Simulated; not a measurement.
# Dielectric response of AgCl (001) films, part 2 of 5

Wanted: ε of rocksalt AgCl (001) by finite fields on slabs, and the band edges against the vacuum where run.

Plane-wave DFT, PBE, built-in PAW (set soft_1); PAW set soft_1 (the session's first sound run).

So far, gap on the k-mesh (eV): step 2 (relaxation, 6 atoms, units 3) 1.09.

### Step 3. The relaxed film, single point, 6 atoms, units 3

The film was relaxed beforehand; a single point on the relaxed positions gives its levels and potential.

input.yaml reads:

```yaml
crystal:
  lattice:
    - [3.92444264, 0.0, 0.0]
    - [0.0, 3.92444264, 0.0]
    - [0.0, 0.0, 23.55]
  atoms:
    - { symbol: Ag, position: [0.5, 0.5, 0.3817512815] }
    - { symbol: Cl, position: [0.0, 0.0, 0.3767112357] }
    - { symbol: Ag, position: [0.0, 0.0, 0.5000000021] }
    - { symbol: Cl, position: [0.5, 0.5, 0.499999998] }
    - { symbol: Ag, position: [0.5, 0.5, 0.6182487176] }
    - { symbol: Cl, position: [0.0, 0.0, 0.6232887652] }
kpoints:
  mp_grid: { grid: [8, 8, 1] }
hamiltonian:
  xc: pbe
  pseudopotentials: { kind: paw, paw: { folder: soft_1 } }
scf:
  occupations: { method: fixed }
  convergence: { dr2_threshold: 1.0e-09 }
efield:
  axis: 3
  dipole_correction: true
  ramp_position: 0.97
  ramp_width: 0.06
output:
  eigenvalues: true
  write_potential: true
  write_density: true
  volumetric_format: npy
```

Run with:

```bash
dft run input.yaml --threads 4 --pin off --max-ram 8192MiB --backend cpu --events-out ev --progress --plain --runs-dir out
```

Numbers of over 12 decimals in the logs are rounded to 6 here.

The log of the run:

```text
[...]
Crystal: 6 atoms, lattice volume = 362.699 Å³
Basis set: ecut = 420 eV, 7127 PW (Γ)
Bands: 47, of which v1, the nominal top of the filled ones, is band 39 counted from 1 (38 counted from 0)
Symmetry: 8 space group operations
k-points: 15 of 64
[...]
SCF iter  11: F=-26012.661641 eV  HF=-26012.661641 eV  |F-HF|=7.28e-11  |Δ(HF+E_count)|=   1.06e-9  Δρ=1.30e-7  dr2=7.40e-11  ethr=1.28e-12  p=0.000 e·Å  D=6.77e-9 V/Å  ΔV_dip=-0.00 eV  dr2_dipole=1.37e-16  V_vac-E_F(+/−)=5.52/5.52 eV  ⟨swp⟩=16.3  Hψ=3109  notcnv=0
SCF 1 converged in 11 iterations: F = -26012.661641 eV  dr2 = 7.40e-11
[...]
WARN: The output density's exchange-correlation potential varies sharply where the density is thin. Do not read a vacuum level from v_tot or v_xc, or from such a field of the output density. On a cell that repeats whose density bears no net charge and no dipole along the vacuum's axis use v_es (v_loc + v_h of the components); under efield.dipole_correction with no amplitude use v_es + v_field, which holds any externa [...]
SCF converged after 11 iterations
Free energy (F): -26012.661641 eV
[...]
Internal energy: -26012.661641 eV  (E = F + TS)
E sigma→0 (E₀):  -26012.661641 eV
Fermi energy:    -0.734260 eV
Dipole field:    D = 0.000000 V/Å  (p = 0.000000 e·Å, saw-weighted, corrected)
Work function:   Φ+ = 5.5188 eV   Φ− = 5.5188 eV
[...]
--- Band table (eV; the first three rows and the last of 15) ---
  k-point 0: bands = [... 35 lower, -2.5870, -2.5870, -2.2391, -2.1883, 0.3558, 1.2683, 1.8644, 4.2743, ... 4 higher]
  k-point 1: bands = [... 35 lower, -2.2836, -2.2596, -1.9910, -1.9257, 0.8121, 1.5770, 2.1698, 4.3657, ... 4 higher]
  k-point 2: bands = [... 35 lower, -1.6696, -1.6677, -1.5842, -1.5484, 1.8246, 2.3332, 2.9172, 4.5453, ... 4 higher]
  k-point 14: bands = [... 35 lower, -2.6982, -2.6690, -2.3015, -2.1195, 1.5660, 2.1930, 2.2442, 6.6719, ... 4 higher]
```

Elapsed: 12 s, on 4 threads of Intel Xeon Platinum 8375C at 2.90GHz (Ice Lake), shared host; peak memory 0.85 GiB.

In the SCF lines HF is the Harris–Foulkes energy and dr2 the Hartree energy of the density residual, in eV; the loop may stop once dr2 is under the threshold and the program's other checks hold. Hψ counts applications of the Hamiltonian.

This step gave:

```yaml
dipole_along_the_normal: 3.70e-8 e·Å
```

Running mean over 2.775 Å of the planar mean; the ramp of the sawtooth is left out. The electron's electrostatic potential energy less the highest filled level by z:

```tsv
z (Å)	electron's electrostatic potential energy less the highest filled level (eV)
3	5.52
4	5.52
5	5.52
6	5.47
7	4.30
8	-0.211
9	-1.70
10	-1.52
11	-1.69
12	-1.83
13	-1.51
14	-1.69
15	-1.49
16	1.83
17	5.24
18	5.51
19	5.52
20	5.52
```

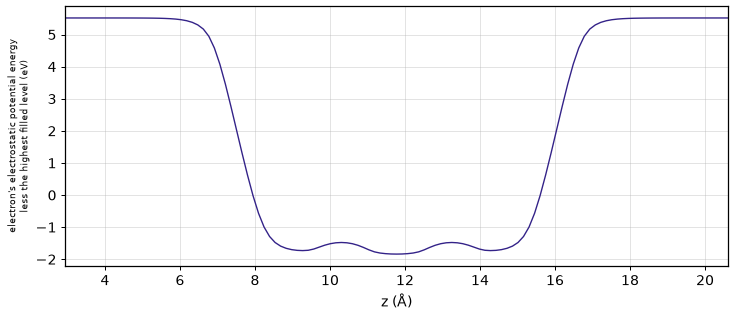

Electron's electrostatic potential energy less the highest filled level, plotted against z.

The gap is 1.09 eV, with the valence edge 5.52 eV and the conduction edge 4.43 eV under the upper vacuum level.

### Step 4. Atoms held, 6 atoms, units 3, field 0.1 V/Å

A sawtooth potential applies the field, turning back in the middle of the vacuum. With the dipole correction the typed value is the field outside the slab. The induced dipole is small, so the SCF threshold is tight.

Changes to input.yaml since step 3:

```diff
@@ -19,3 +19,3 @@
   occupations: { method: fixed }
-  convergence: { dr2_threshold: 1.0e-09 }
+  convergence: { dr2_threshold: 1.0e-10 }
 efield:
@@ -23,6 +23,6 @@
   dipole_correction: true
-  ramp_position: 0.97
-  ramp_width: 0.06
+  ramp_position: 0.9643
+  ramp_width: 0.0714
+  amplitude: 0.1
 output:
-  eigenvalues: true
   write_potential: true
```

The log of the run:

```text
[...]
Crystal: 6 atoms, lattice volume = 362.699 Å³
Basis set: ecut = 420 eV, 7127 PW (Γ)
Bands: 47, of which v1, the nominal top of the filled ones, is band 39 counted from 1 (38 counted from 0)
Symmetry: 8 space group operations
k-points: 15 of 64
[...]
SCF iter  12: F=-26012.664536 eV  HF=-26012.664536 eV  |F-HF|=8.73e-11  |Δ(HF+E_count)|=  1.49e-10  Δρ=9.14e-8  dr2=2.47e-11  ethr=1.00e-12  p=0.058 e·Å  D=2.89e-2 V/Å  ΔV_dip=-0.68 eV  dr2_dipole=1.03e-13  V_vac-E_F(+/−)=6.16/4.71 eV  ⟨swp⟩=16.7  Hψ=3283  notcnv=0
SCF 1 converged in 12 iterations: F = -26012.664536 eV  dr2 = 2.47e-11
[...]
SCF converged after 12 iterations
[...]
Free energy (F): -26012.664536 eV
[...]
Internal energy: -26012.664536 eV  (E = F + TS)
E sigma→0 (E₀):  -26012.664536 eV
Fermi energy:    -0.683474 eV
Dipole field:    D = 0.028890 V/Å  (p = 0.057907 e·Å, saw-weighted, corrected)
Work function:   not extracted (applied field tilts the vacuum); planar V_es + V_field profile in the machine report
[...]
--- Band table (eV; the first three rows and the last of 15) ---
  k-point 0: bands = [... 35 lower, -2.5754, -2.5754, -2.2485, -2.1777, 0.3512, 1.2696, 1.8657, 4.0917, ... 4 higher]
  k-point 1: bands = [... 35 lower, -2.3069, -2.2284, -1.9959, -1.9189, 0.8066, 1.5788, 2.1713, 4.2098, ... 4 higher]
  k-point 2: bands = [... 35 lower, -1.6839, -1.6513, -1.6090, -1.5145, 1.8166, 2.3360, 2.9196, 4.4751, ... 4 higher]
  k-point 14: bands = [... 35 lower, -2.6731, -2.6700, -2.2980, -2.1181, 1.5589, 2.1991, 2.2437, 6.6643, ... 4 higher]
```

Run time: 11 s. Hardware: 4 threads; peak memory 0.83 GiB.

This step gave:

```yaml
gap_on_the_k_mesh: 1.035 eV
dipole_along_the_normal: 0.05791 e·Å
```

The dipole is 0.0579 e·Å, and the gap on the mesh 1.035 eV.

### Step 5. Single point, 6 atoms, units 3, field -0.1 V/Å

Changes to input.yaml since step 4:

```diff
@@ -25,3 +25,3 @@
   ramp_width: 0.0714
-  amplitude: 0.1
+  amplitude: -0.1
 output:
```

The log of the run:

```text
[...]
Crystal: 6 atoms, lattice volume = 362.699 Å³
Basis set: ecut = 420 eV, 7127 PW (Γ)
Bands: 47, of which v1, the nominal top of the filled ones, is band 39 counted from 1 (38 counted from 0)
Symmetry: 8 space group operations
k-points: 15 of 64
[...]
k-point 0: bands = [... 35 lower, -2.5754, -2.5754, -2.2485, -2.1777, 0.3512, 1.2696, 1.8657, 4.0917, ... 4 higher]
  k-point 1: bands = [... 35 lower, -2.3069, -2.2284, -1.9959, -1.9189, 0.8066, 1.5788, 2.1713, 4.2098, ... 4 higher]
  k-point 2: bands = [... 35 lower, -1.6839, -1.6513, -1.6090, -1.5145, 1.8166, 2.3360, 2.9196, 4.4751, ... 4 higher]
  k-point 14: bands = [... 35 lower, -2.6731, -2.6700, -2.2980, -2.1181, 1.5589, 2.1991, 2.2437, 6.6643, ... 4 higher]
[key lines of the parts left out:]
SCF converged after 12 iterations
Free energy (F): -26012.664536 eV
Fermi energy:    -0.683474 eV
Dipole field:    D = -0.028890 V/Å  (p = -0.057907 e·Å, saw-weighted, corrected)
```

It took 10 s on 4 threads; peak memory 0.82 GiB; 39 s of CPU time.

The dipole is -0.0579 e·Å, and the gap on the mesh 1.035 eV.

### Step 6. Response with the atoms held, 6 atoms, units 3

This step: plane-wave DFT, PBE, built-in PAW (set soft_1); response to a field along the normal, atoms held; PAW set soft_1.

The two fields give this film's response with the atoms held: the electronic part.

Numbers from this step:

- equivalent conductor thickness p/(ε₀AE): 6.804 Å
- distance between the outer atoms: 5.807 Å
- thickness: 8.325 Å

Local field over the applied field, running mean. From the potentials at -0.1 and 0.1 V/Å; running mean over 2.775 Å, taken twice. Table of local field over applied field by z:

```tsv
z (Å)	local field over applied field
4	0.998
6	0.908
8	0.479
10	0.220
12	0.209
14	0.241
16	0.589
18	0.955
```

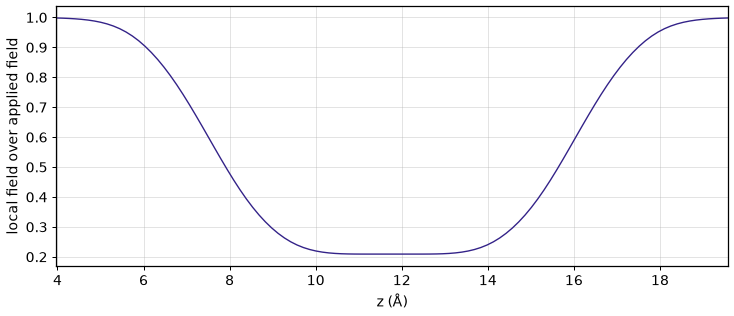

Local field over applied field, plotted against z.

The induced electron density oscillates, so the rows of the table below give means over windows of 1 Å about each position, cut where the curve ends. Its maxima inside the range that stand out by 2 % of the span (Å: e/Å³ per V/Å): 7.9: 0.00412, 10.9: 0.00237, 13.8: 0.00246. Its minima: 9.7: -0.00246, 12.7: -0.00237, 15.6: -0.00412.

Electrons, planar mean, per unit field. Table of induced electron density by z; means over each step:

```tsv
z (Å)	induced electron density (e/Å³ per V/Å)
4	2.7e-6
5	2.0e-5
6	2.0e-4
7	0.00139
8	0.00331
9	-1.1e-4
10	-0.00135
11	0.00160
12	-5.8e-4
13	-8.2e-4
14	0.00142
15	-0.00146
16	-0.00293
17	-6.1e-4
18	-7.2e-5
19	-6.8e-6
```

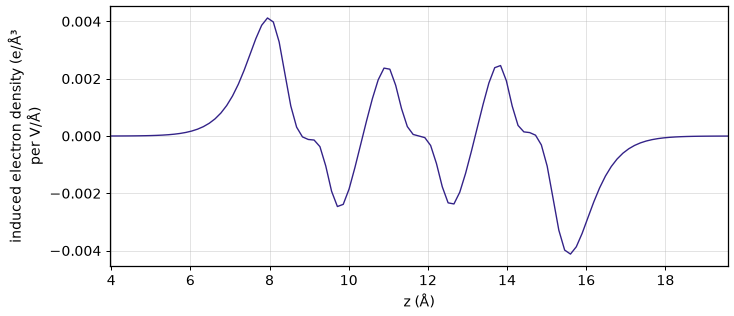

Induced electron density, plotted against z.

By hand: between -0.1 and 0.1 V/Å the dipole changes by 0.1158 e·Å, a slope of 0.5791 e·Å²/V. A perfect conductor of thickness t has p = ε₀AEt, so t = 180.95 × 0.5791 / 15.401 = 6.80 Å (e/ε₀ = 180.95 V·Å, A in Å²).

The induced dipole is that of a conductor 6.80 Å thick.

### Step 7. Relaxing in the field, 6 atoms, field 0.05 V/Å

This step: plane-wave DFT, PBE, built-in PAW (set soft_1); PAW set soft_1.

Now the atoms may follow the field. A weak field makes forces of meV/Å to tens of meV/Å, so the force tolerance is set well below the usual one.

Changes to input.yaml since step 5:

```diff
@@ -23,5 +23,8 @@
   dipole_correction: true
-  ramp_position: 0.9643
-  ramp_width: 0.0714
-  amplitude: -0.1
+  ramp_position: 0.97
+  ramp_width: 0.06
+  amplitude: 0.05
+relax:
+  f_tol: 0.0006
+  max_steps: 70
 output:
```

The log of the run:

```text
[...]
Crystal: 6 atoms, lattice volume = 362.699 Å³
Basis set: ecut = 420 eV, 7127 PW (Γ), exchange–correlation on 54×54×320 points (8 copies of the dense FFT grid, shifted against one another)
Bands: 47, of which v1, the nominal top of the filled ones, is band 39 counted from 1 (38 counted from 0)
Symmetry: 8 space group operations
k-points: 15 of 64
[...]
SCF iter  12: F=-26012.662373 eV  HF=-26012.662373 eV  |F-HF|=4.00e-11  |Δ(HF+E_count)|=  2.44e-10  Δρ=1.06e-7  dr2=2.84e-11  ethr=1.00e-12  p=0.029 e·Å  D=1.44e-2 V/Å  ΔV_dip=-0.34 eV  dr2_dipole=6.91e-15  V_vac-E_F(+/−)=5.85/5.11 eV  ⟨swp⟩=7.0  Hψ=3673  notcnv=0
SCF 1 converged in 12 iterations: F = -26012.662373 eV  dr2 = 2.84e-11
[...]
relax step   1: F+E_penalty+E_count = -26012.66237316 eV  Δ(F+E_penalty+E_count) = +0.000e0 eV  max|allowed force component| = 1.564e-2 eV/Å  Δτ_max = 0.0000 Å  (12 SCF iters, accepted)
[...]
SCF iter   8: F=-26012.662526 eV  HF=-26012.662526 eV  |F-HF|=7.28e-11  |Δ(HF+E_count)|=  3.27e-10  Δρ=1.23e-7  dr2=5.39e-11  ethr=1.00e-12  p=0.035 e·Å  D=1.73e-2 V/Å  ΔV_dip=-0.41 eV  dr2_dipole=3.94e-12  V_vac-E_F(+/−)=5.83/5.17 eV  ⟨swp⟩=7.0  Hψ=3680  notcnv=0
SCF 2 converged in 8 iterations: F = -26012.662526 eV  dr2 = 5.39e-11
relax step   2: F+E_penalty+E_count = -26012.66252644 eV  Δ(F+E_penalty+E_count) = -1.533e-4 eV  max|allowed force component| = 3.990e-3 eV/Å  Δτ_max = 0.0055 Å  (8 SCF iters, accepted)
SCF iter   1: F=—  HF=-26012.662393 eV  |F-HF|=—  |Δ(HF+E_count)|=         —  Δρ=1.40e-5  dr2=5.43e-6  ethr=8.79e-8  p=0.035 e·Å  D=1.73e-2 V/Å  ΔV_dip=-0.41 eV  dr2_dipole=1.13e-6  V_vac-E_F(+/−)=5.83/5.17 eV  ⟨swp⟩=2.7  Hψ=1354  notcnv=0  defer=88
[...]
SCF iter   6: F=-26012.662530 eV  HF=-26012.662530 eV  |F-HF|=1.82e-11  |Δ(HF+E_count)|=  4.40e-10  Δρ=1.37e-7  dr2=6.83e-11  ethr=1.00e-12  p=0.035 e·Å  D=1.76e-2 V/Å  ΔV_dip=-0.41 eV  dr2_dipole=8.45e-13  V_vac-E_F(+/−)=5.83/5.17 eV  ⟨swp⟩=6.0  Hψ=3853  notcnv=0
SCF 3 converged in 6 iterations: F = -26012.662530 eV  dr2 = 6.83e-11
relax step   3: F+E_penalty+E_count = -26012.66252968 eV  Δ(F+E_penalty+E_count) = -3.239e-6 eV  max|allowed force component| = 6.230e-4 eV/Å  Δτ_max = 0.0012 Å  (6 SCF iters, accepted)
SCF iter   1: F=—  HF=-26012.662530 eV  |F-HF|=—  |Δ(HF+E_count)|=         —  Δρ=2.69e-6  dr2=2.85e-8  ethr=3.98e-9  p=0.035 e·Å  D=1.76e-2 V/Å  ΔV_dip=-0.41 eV  dr2_dipole=3.54e-9  V_vac-E_F(+/−)=5.83/5.17 eV  ⟨swp⟩=2.1  Hψ=1345  notcnv=0  defer=55
[...]
SCF iter   4: F=-26012.662530 eV  HF=-26012.662530 eV  |F-HF|=7.28e-12  |Δ(HF+E_count)|=  4.80e-10  Δρ=1.42e-7  dr2=5.13e-11  ethr=1.00e-12  p=0.035 e·Å  D=1.76e-2 V/Å  ΔV_dip=-0.41 eV  dr2_dipole=8.11e-12  V_vac-E_F(+/−)=5.83/5.17 eV  ⟨swp⟩=5.9  Hψ=3939  notcnv=0
SCF 4 converged in 4 iterations: F = -26012.662530 eV  dr2 = 5.13e-11
relax step   4: F+E_penalty+E_count = -26012.66252992 eV  Δ(F+E_penalty+E_count) = -2.418e-7 eV  max|allowed force component| = 2.772e-4 eV/Å  Δτ_max = 0.0003 Å  (4 SCF iters, accepted)
NSCF: frozen V_eff on 15 k-points
[...]
SCF converged after 4 iterations
[...]
Free energy (F): -26012.662530 eV
[...]
Internal energy: -26012.662530 eV  (E = F + TS)
E sigma→0 (E₀):  -26012.662530 eV
Fermi energy:    -0.732960 eV
Dipole field:    D = 0.017569 V/Å  (p = 0.035216 e·Å, saw-weighted, corrected)
Work function:   not extracted (applied field tilts the vacuum); planar V_es + V_field profile in the machine report
[...]
--- Forces (eV/Å), atoms counted from 1 ---
  atom   1  Ag    -0.00000000     0.00000000    -0.00020642
  atom   2  Cl    -0.00000000    -0.00000000    -0.00003205
  atom   3  Ag     0.00000000     0.00000000     0.00027713
  atom   4  Cl     0.00000000     0.00000000     0.00018779
  atom   5  Ag    -0.00000000    -0.00000000    -0.00018921
  atom   6  Cl    -0.00000000     0.00000000    -0.00003764
  max |Σ_I F_I| component: 4.07e-7 eV/Å
--- Band table (eV; the first three rows and the last of 15) ---
  k-point 0: bands = [... 35 lower, -2.5878, -2.5878, -2.2402, -2.1887, 0.3550, 1.2674, 1.8629, 4.2397, ... 4 higher]
  k-point 1: bands = [... 35 lower, -2.2840, -2.2600, -1.9921, -1.9263, 0.8113, 1.5762, 2.1685, 4.3385, ... 4 higher]
  k-point 2: bands = [... 35 lower, -1.6719, -1.6674, -1.5848, -1.5485, 1.8237, 2.3326, 2.9162, 4.5350, ... 4 higher]
  k-point 14: bands = [... 35 lower, -2.6981, -2.6697, -2.3022, -2.1205, 1.5656, 2.1922, 2.2424, 6.6703, ... 4 higher]
--- Relaxed structure (4 steps of the walk, 4 accepted, 0 SCFs on fresh bases) ---
  F+E_penalty+E_count = -26012.66252992 eV   max|allowed force component| = 2.772e-4 eV/Å
  atoms:
    - { symbol: Ag, position: [0.500000, 0.500000, 0.381891] }
    - { symbol: Cl, position: [-2.719554752589964e-19, 0, 0.376478] }
    - { symbol: Ag, position: [1.8832655314526082e-19, 0, 0.500162] }
    - { symbol: Cl, position: [0.500000, 0.500000, 0.499925] }
    - { symbol: Ag, position: [0.500000, 0.500000, 0.618433] }
    - { symbol: Cl, position: [-2.0691554246692203e-19, 0, 0.623111] }
```

Elapsed: 24 s, on 4 threads; peak memory 0.78 GiB.

Step by step:

```tsv
step	energy less that of the first step (eV)	largest force component (eV/Å)
1	0.0000	0.0156
2	-0.0002	0.0040
3	-0.0002	0.0006
4	-0.0002	0.0003
```

Forces are held to the 8 operations that the run works with; a distortion that breaks them can't arise in this run.

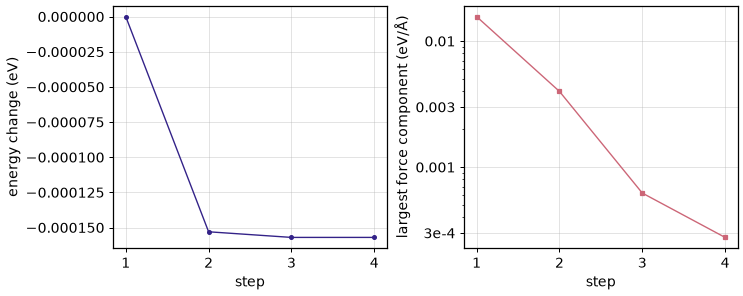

Energy and largest force along the relaxation.

Final coordinates:

```xyz
6
Lattice="3.9244 0.0000 0.0000 0.0000 3.9244 0.0000 0.0000 0.0000 23.5500" Properties=species:S:1:pos:R:3
Ag    1.9622    1.9622    8.9935
Cl    0.0000    0.0000    8.8661
Ag    0.0000    0.0000   11.7788
Cl    1.9622    1.9622   11.7732
Ag    1.9622    1.9622   14.5641
Cl    0.0000    0.0000   14.6743
```

Numbers from this step:

- gap on the k-mesh: 1.088 eV
- dipole along the normal: 0.03522 e·Å

The relaxation took 4 steps and lowered the energy by 1.6e-4 eV; the largest force on the free atoms ends at 2.8e-4 eV/Å.

The dipole is 0.0352 e·Å, and the gap on the mesh 1.088 eV.

### Step 8. Field on, atoms free, 6 atoms, field -0.05 V/Å

The opposite sign, again from the field-free geometry; the difference of the two cancels what relaxes without a field.

Changes to input.yaml since step 7:

```diff
@@ -25,3 +25,3 @@
   ramp_width: 0.06
-  amplitude: 0.05
+  amplitude: -0.05
 relax:
```

The log of the run:

```text
[...]
Crystal: 6 atoms, lattice volume = 362.699 Å³
Basis set: ecut = 420 eV, 7127 PW (Γ), exchange–correlation on 54×54×320 points (8 copies of the dense FFT grid, shifted against one another)
Bands: 47, of which v1, the nominal top of the filled ones, is band 39 counted from 1 (38 counted from 0)
Symmetry: 8 space group operations
k-points: 15 of 64
[...]
F+E_penalty+E_count = -26012.66252992 eV   max|allowed force component| = 2.773e-4 eV/Å
  atoms:
    - { symbol: Ag, position: [0.500000, 0.500000, 0.381567] }
    - { symbol: Cl, position: [2.0691412936865687e-19, 0, 0.376889] }
    - { symbol: Ag, position: [-1.883322582657011e-19, 0, 0.499838] }
    - { symbol: Cl, position: [0.500000, 0.500000, 0.500075] }
    - { symbol: Ag, position: [0.500000, 0.500000, 0.618109] }
    - { symbol: Cl, position: [2.719540827650346e-19, 0, 0.623522] }
[key lines of the parts left out:]
SCF converged after 4 iterations
Free energy (F): -26012.662530 eV
Fermi energy:    -0.732960 eV
Dipole field:    D = -0.017569 V/Å  (p = -0.035216 e·Å, saw-weighted, corrected)
```

Wall time 24 s (4 threads); peak memory 0.76 GiB; 89 s of CPU time.

Relaxation path:

```tsv
step	energy less that of the first step (eV)	largest force component (eV/Å)
1	0.0000	0.0156
2	-0.0002	0.0040
3	-0.0002	0.0006
4	-0.0002	0.0003
```

The run keeps the 8 symmetry operations that it works with, so distortions that break them were not tested.

Final coordinates:

```cif
data_structure
_symmetry_space_group_name_H-M 'P 1'
_symmetry_Int_Tables_number 1
_cell_length_a 3.9244
_cell_length_b 3.9244
_cell_length_c 23.5500
_cell_angle_alpha 90.000
_cell_angle_beta 90.000
_cell_angle_gamma 90.000
_cell_volume 362.70
loop_
_atom_site_label
_atom_site_type_symbol
_atom_site_fract_x
_atom_site_fract_y
_atom_site_fract_z
_atom_site_occupancy
Ag1 Ag 0.50000 0.50000 0.38157 1
Cl2 Cl 0.00000 0.00000 0.37689 1
Ag3 Ag 0.00000 0.00000 0.49984 1
Cl4 Cl 0.50000 0.50000 0.50008 1
Ag5 Ag 0.50000 0.50000 0.61811 1
Cl6 Cl 0.00000 0.00000 0.62352 1
```

The relaxation took 4 steps and lowered the energy by 1.6e-4 eV; the largest force on the free atoms ends at 2.8e-4 eV/Å.

The dipole is -0.0352 e·Å, and the gap on the mesh 1.088 eV.

### Step 9. Response with the atoms relaxed, 6 atoms, units 3

This step: plane-wave DFT, PBE, built-in PAW (set soft_1); response to a field along the normal, atoms relaxed; PAW set soft_1.

The two relaxed runs give the static response.

Numbers from this step:

```
equivalent conductor thickness p/(ε₀AE) : 8.275 Å
distance between the outer atoms        : 5.808 Å
```

Local field over the applied field, running mean. From the potentials at -0.05 and 0.05 V/Å; running mean over 2.775 Å, taken twice. Table of local field over applied field by z:

```tsv
z (Å)	local field over applied field
4	0.998
6	0.862
8	0.393
10	0.0347
12	-0.0643
14	0.0771
16	0.515
18	0.931
```

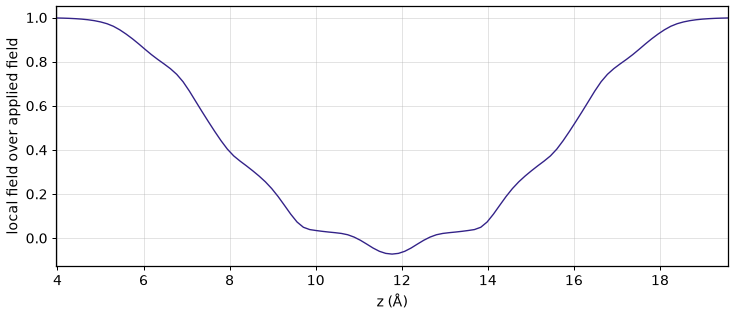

Local field over applied field, plotted against z.

The induced dipole is that of a conductor 8.28 Å thick.

(Part 2 of 5 ends here.)

[Logs are printed without paths, hosts, clocks, repeated set-up lines and the standing remarks that a program may print on its own settings, such as how far it seeks lower states.]

[Hosts, paths, dates, database ids (printed as entryN), source tags and the programs' standing remarks are cut or masked in the printed files.]

[Maps of the electrostatic potential energy from the program leave out the sawtooth potential of an applied field or a dipole correction, so their vacuum need not be flat; planar profiles and work functions include it.]
